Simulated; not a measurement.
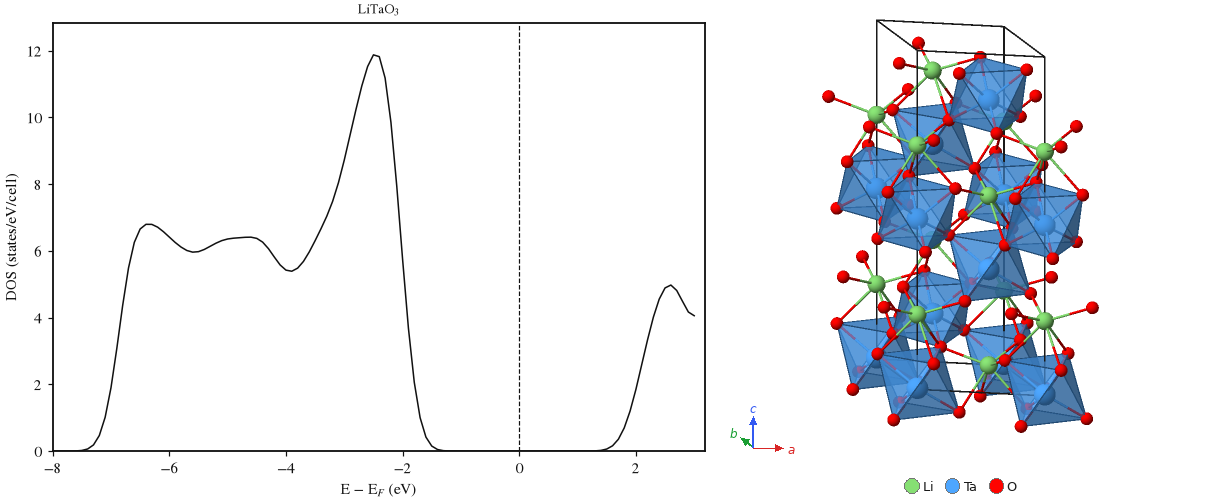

Density of states, beside the structure. Energies are counted from the Fermi level. The DOS curve is built from the levels of the k mesh with Gaussians 0.55 eV wide, which also blur the band edges; ripples of that width can come from the mesh.

Structure: LiTaO₃, space group R3c (No. 161), 10 atoms in the primitive cell, relaxed with r2SCAN; a = 5.137 Å, c = 13.800 Å (hexagonal axes).

PBE, built-in PAW set, no spin polarisation, no spin-orbit coupling, 6×6×6 k mesh, 420 eV cutoff, Fermi-Dirac smearing of 0.02 eV.

Question: Metal or insulator, going by the density of states?

Answer: There is a gap; over the k points computed it is 3.92 eV.

Question: Where is the tallest peak of the filled states in the window?

Answer: Within the window shown, the tallest peak of the filled states lies 0.5 eV under the valence-band top, at about 12 states per eV and cell.

Spin-orbit coupling is left out, which matters for Ta. LDA, GGA and most meta-GGA functionals understate gaps. The cell is at 5 GPa in this functional. The cell was built by a generator and needn't be a form met in nature.

Timing: the PBE band structure behind this (10 atoms in its input) needed 5.9 s (wall time) on 4 threads of AMD EPYC 7R43 (Zen 3). Launch command: `dft run input.yaml --threads 4 --pin off --max-ram 7372MiB --backend cpu --events-out ev --progress --plain --runs-dir out`. The host was shared, and the program was a development build.
